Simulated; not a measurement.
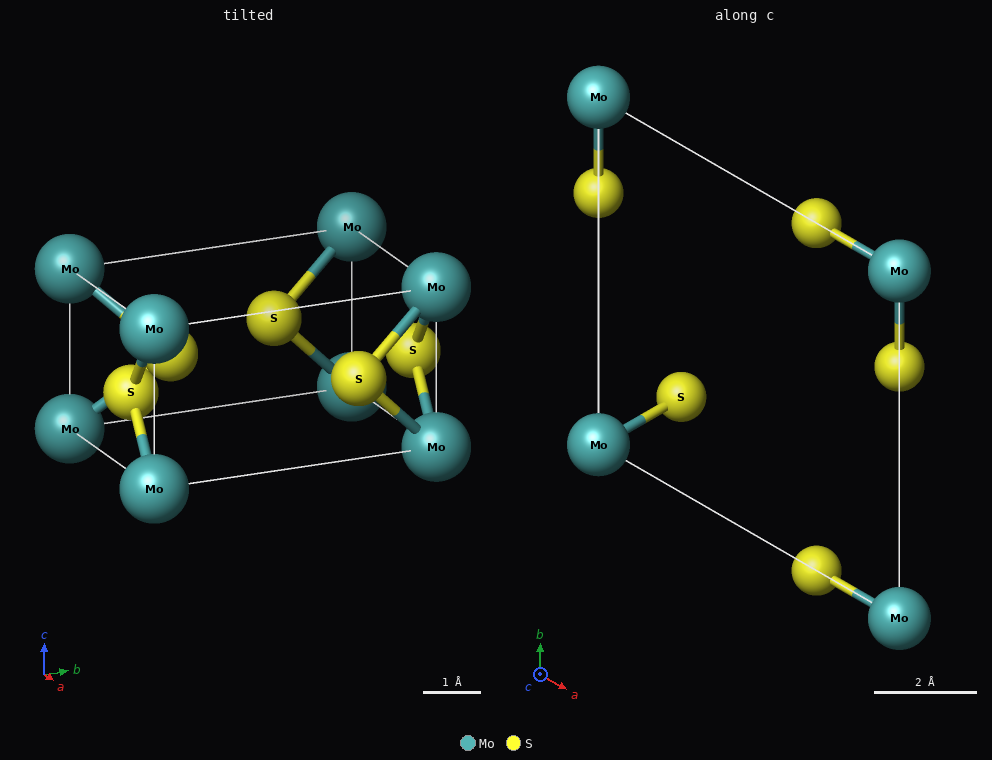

Ball-and-stick drawing of the structure, looking slightly off an axis and along the c axis. Thin lines show the conventional unit cell, with boundary atoms drawn in all their periodic places. Cell: a = 6.83 Å, b = 6.83 Å, c = 2.88 Å, α = 90.00°, β = 90.00°, γ = 120.00°.

The structure comes from a random cell made by a generator, so it need not be a real form of the compound. Earlier steps of the study may have refined or changed the cell and positions. It was run through an electronic-structure code as a DFT input.

> Characterise what is shown.

It has the composition MoS₃. Its lattice is primitive hexagonal, its space group P-62m (No. 189). Counting shared atoms by their share gives 1 Mo, 3 S, or 4 atoms. Each Mo has six S in a distorted trigonal prismatic arrangement at about 2.4 Å. Each S is bonded to two Mo in a bent arrangement at about 2.4 Å. Some metal-metal contacts may not be counted. The bonds build MoS3 chains along [001].

Theory: DFT PBE, scalar-relativistic, plane waves, PAW. Numerical settings: wavefunction cutoff 420 eV, a 12×12×16 k-point grid, Gaussian smearing of 0.1 eV, no spin polarisation.

> What is the band gap, if any?

A semiconductor at this level, with a gap of 0.05 eV, indirect.

> Give the Bader charge of each element.

Mo +1.44 e; S -0.48 e.

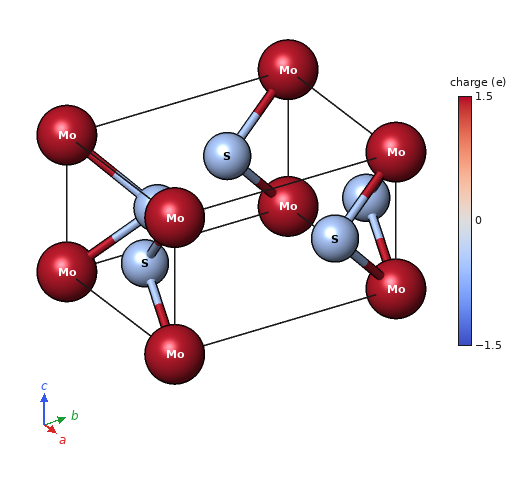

The atoms coloured by those charges. The run's cell of 4 atoms is drawn.

> Can this geometry be taken as optimised?

Yes. All forces vanish to within 0.01 eV/Å. The pressure is 0.0 GPa, close to zero.

The PBE single point behind this (4 atoms in its input) needed 3 min of wall time on one thread of Arm Neoverse V1, with a peak memory of 0.81 GiB. Launch command: `dft run input.yaml --threads 1 --pin off --max-ram 2560MiB --backend cpu --events-out ev --progress --plain --runs-dir out`. The host was shared, so the time is rough. The program was a development build.
